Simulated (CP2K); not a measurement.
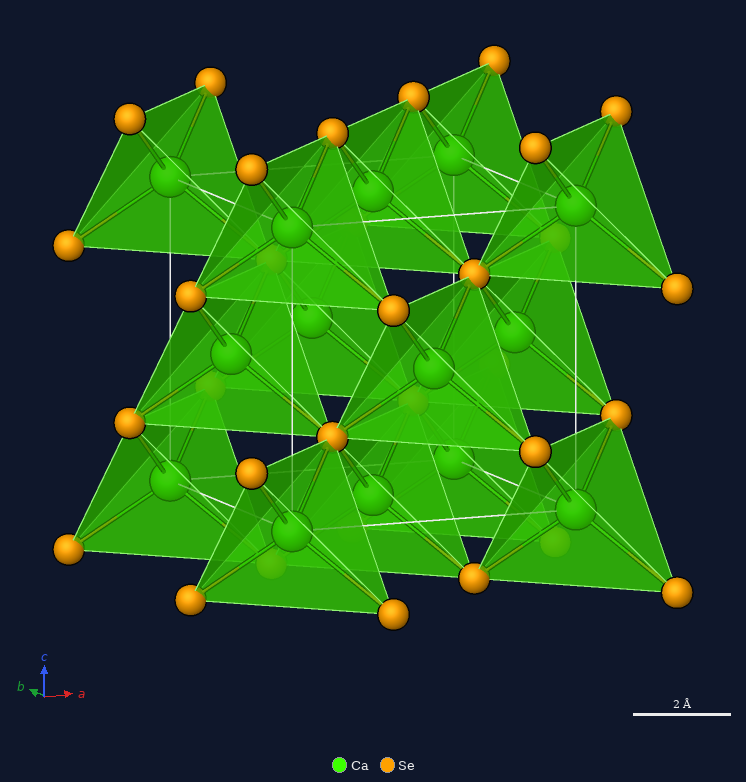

*The structure as given in the input (polyhedral view of the cell 4 times as large as that of the calculation, set on its symmetry axes, seen slightly off an axis; polyhedra are completed across the faces of the cell).*

## CaSe: single-point calculation

The run: single-point calculation of CaSe (F-43m, 2 atoms in the cell). Method and program: DFT, PBE, Gaussian and plane waves, basis SZV-MOLOPT-SR-GTH, GTH potentials (CP2K 2026.2).

The structure was built on a prototype by a generator. The geometry comes from this level: r2SCAN (a point of a series of volumes). It belongs to a series of runs on one base structure; here: volume -6%.

## Output
```
ke3nsa

 CP2K| version string:                                       CP2K version 2026.2
 CP2K|            -lib tblite libvori libbqb
 CP2K| Input file name                                                   run.inp

 GLOBAL| Force Environment number                                              1
 GLOBAL| Cholesky decomposition library                                ScaLAPACK
 GLOBAL| Direct generalized diagonalization requested                          F
 GLOBAL| Matrix multiplication library                                 ScaLAPACK

 GENERATE|  Preliminary Number of Bonds generated:                             0
 GENERATE|  Achieved consistency in connectivity generation.

 *******************************************************************************
 *******************************************************************************
 **                                                                           **
 **     #####                         ##              ##                      **
 **    ##   ##            ##          ##              ##                      **
 **   ##     ##                       ##            ######                    **
 **   ##     ##  ##   ##  ##   #####  ##  ##   ####   ##    #####    #####    **
 **   ##     ##  ##   ##  ##  ##      ## ##   ##      ##   ##   ##  ##   ##   **
 **   ##  ## ##  ##   ##  ##  ##      ####     ###    ##   ######   ######    **
 **    ##  ###   ##   ##  ##  ##      ## ##      ##   ##   ##       ##        **
 **     #######   #####   ##   #####  ##  ##  ####    ##    #####   ##        **
 **           ##                                                    ##        **
 **                                                                           **
 **                                                ... make the atoms dance   **
 **                                                                           **
 **                      J. Chem. Phys. 152, 194103 (2020)                    **
 **                                                                           **
 *******************************************************************************

 *** available. The full set of unoccupied MOs will be used. Use           ***
 *** 'ADDED_MOS -1' to always use all available MOs and to get rid of this ***
 *** warning.                                                              ***

 TOTAL NUMBERS AND MAXIMUM NUMBERS

  Total number of            - Atomic kinds:                                   2
                             - Atoms:                                          2
                             - Shell sets:                                     2
                             - Shells:                                         5
                             - Primitive Cartesian functions:                 10
                             - Cartesian basis functions:                      9
                             - Spherical basis functions:                      9

  Maximum angular momentum of- Orbital basis functions:                        1
                             - Local part of the GTH pseudopotential:          2
                             - Non-local part of the GTH pseudopotential:      4

 SCF PARAMETERS         Density guess:                                    ATOMIC
                        --------------------------------------------------------
                        max_scf:                                              80
                        max_scf_history:                                       0
                        max_diis:                                              4
                        --------------------------------------------------------
                        eps_scf:                                        1.00E-06
                        eps_scf_history:                                0.00E+00
                        eps_diis:                                       1.00E-01
                        eps_eigval:                                     1.00E-05
                        --------------------------------------------------------
                        level_shift [a.u.]:                             0.000000
                        added MOs                                         1    0
                        --------------------------------------------------------
                        Mixing method:                            BROYDEN_MIXING
                                                charge density mixing in g-space
                        --------------------------------------------------------
                        Smear method:                                FERMI_DIRAC
                        Electronic temperature [K]:                        232.0
                        Electronic temperature [a.u.]:                  7.35E-04
                        Accuracy threshold:                             1.00E-10
                        --------------------------------------------------------
                        No outer SCF

 Extrapolation method: initial_guess

 Number of electrons:                                                         16
 Number of occupied orbitals:                                                  8
 Number of molecular orbitals:                                                 9

 Number of orbital functions:                                                  9
 Number of independent orbital functions:                                      9

 SCF WAVEFUNCTION OPTIMIZATION

  ------------------------------------------------------------------------------
     1 NoMix/Diag. 0.30E+00    0.2     1.82502917       -46.3282446358 -4.63E+01
     2 Broy./Diag. 0.30E+00    0.3     0.09103548       -45.6207405754  7.08E-01
     3 Broy./Diag. 0.30E+00    0.3     0.27069992       -46.0132806553 -3.93E-01
     4 Broy./Diag. 0.30E+00    0.3     0.01022278       -46.1145039293 -1.01E-01
     5 Broy./Diag. 0.30E+00    0.3     0.00329299       -46.1256996615 -1.12E-02
     6 Broy./Diag. 0.30E+00    0.3     0.00004131       -46.1261237853 -4.24E-04
     7 Broy./Diag. 0.30E+00    0.3     0.00016054       -46.1254014061  7.22E-04
     8 Broy./Diag. 0.30E+00    0.3     0.00000485       -46.1254414158 -4.00E-05
     9 Broy./Diag. 0.30E+00    0.3     0.00000227       -46.1255751348 -1.34E-04
    10 Broy./Diag. 0.30E+00    0.3     0.00000095       -46.1255786872 -3.55E-06

  *** SCF run converged in    10 steps ***

  Electronic density on regular grids:        -15.9999999960        0.0000000040
  Core density on regular grids:               15.9999999984       -0.0000000016
  Total charge density on r-space grids:        0.0000000024
  Total charge density g-space grids:           0.0000000024

  Overlap energy of the core charge distribution:               0.00000000000001
  Self energy of the core charge distribution:                -92.24457142771763
  Core Hamiltonian energy:                                     22.12806377625536
  Hartree energy:                                              31.38586284135357
  Exchange-correlation energy:                                 -7.39493387713146
  Electronic entropic energy:                                  -0.00000000000000
  Fermi energy:                                                 0.19277734067132

  Total energy:                                               -46.12557868724014
  Total energy (extrapolated to T->0):                        -46.12557868724014

 ENERGY| Total FORCE_EVAL ( QS ) energy [hartree]            -46.125580732602309

 FORCES| Atomic forces [hartree/bohr]
 FORCES|   Atom     x               y               z               |f|
 FORCES|      1  7.57990960E-09  1.84744319E-10 -1.71666823E-08   1.87665698E-08
 FORCES|      2 -9.38821115E-09 -1.22091098E-09  1.64341002E-08   1.89659902E-08
 FORCES| Sum    -1.80830156E-09 -1.03616666E-09 -7.32582099E-10
 FORCES| Total atomic force                                       2.20913386E-09

 STRESS| Analytical stress tensor [bar]
 STRESS|                        x                   y                   z
 STRESS|      x        7.02851979743E+04   1.11594985708E-01   7.89095838179E-02
 STRESS|      y        1.11594985708E-01   7.02849564271E+04   1.38589914948E-01
 STRESS|      z        7.89095838179E-02   1.38589914948E-01   7.02848377376E+04
 STRESS| 1/3 Trace                                             7.02849973797E+04
 STRESS| Determinant                                           3.47206541561E+14

 STRESS| Eigenvectors and eigenvalues of the analytical stress tensor [bar]
 STRESS|                        1                   2                   3
 STRESS| Eigenvalues   7.02847462709E+04   7.02849670621E+04   7.02852788060E+04
 STRESS|      x          -0.011347019865     -0.508988056723      0.860698787761
 STRESS|      y          -0.546287438174      0.724101548085      0.421007105586
 STRESS|      z           0.837520913191      0.465411759815      0.286270176219
```

The run was set up as follows.

## The input
```
&GLOBAL
 PROJECT run
 RUN_TYPE ENERGY_FORCE
 PRINT_LEVEL LOW
&END GLOBAL
&FORCE_EVAL
 METHOD QS
 STRESS_TENSOR ANALYTICAL
 &DFT
  BASIS_SET_FILE_NAME BASIS_MOLOPT
  POTENTIAL_FILE_NAME GTH_POTENTIALS
  &QS
   EXTRAPOLATION USE_GUESS
  &END QS
  &MGRID
   CUTOFF 500
   REL_CUTOFF 50
  &END MGRID
  &XC
   &XC_FUNCTIONAL PBE
   &END XC_FUNCTIONAL
  &END XC
  &KPOINTS
   SCHEME MONKHORST-PACK 5 5 5
   SYMMETRY F
   FULL_GRID F
  &END KPOINTS
  &SCF
   ADDED_MOS 8
   EPS_SCF 1e-6
   MAX_SCF 80
   &DIAGONALIZATION
   &END DIAGONALIZATION
   &MIXING
    METHOD BROYDEN_MIXING
    ALPHA 0.3
   &END MIXING
   &SMEAR
    METHOD FERMI_DIRAC
    ELECTRONIC_TEMPERATURE [K] 232
   &END SMEAR
   &PRINT
    &ITERATION_INFO
    &END ITERATION_INFO
   &END PRINT
  &END SCF
 &END DFT
 &SUBSYS
  &CELL
   A 4.54332053 0.00000000 0.00000000
   B 2.27166027 3.93463100 0.00000000
   C 2.27166027 1.31154367 3.70960568
  &END CELL
  &COORD
   SCALED
   Ca -0.00000000 0.00000000 0.00000000
   Se 0.25000000 0.25000000 0.25000000
  &END COORD
  &KIND Ca
   BASIS_SET SZV-MOLOPT-SR-GTH
   POTENTIAL GTH-PBE
  &END KIND
  &KIND Se
   BASIS_SET SZV-MOLOPT-SR-GTH
   POTENTIAL GTH-PBE
  &END KIND
 &END SUBSYS
 &PRINT
  &STRESS_TENSOR
  &END STRESS_TENSOR
  &FORCES
  &END FORCES
 &END PRINT
&END FORCE_EVAL
```

Run as:
```bash
cp2k.psmp -i run.inp
```

## Key numbers

- outcome: converged
- space group (tolerance 0.01 Å): F-43m (216)
- free energy: −1255.1410 eV
- pressure: 7.03 GPa
- largest force (length of the vector): under 0.001 eV/Å
- hardware: 2 threads of Arm Neoverse V1, 24 GiB of memory available, shared host
- wall time: 3.4 s (CPU time 6 s)
- peak memory: 0.29 GiB

## Remarks

The cell is under a pressure of 7.0 GPa at this level, so it is not at its equilibrium volume.
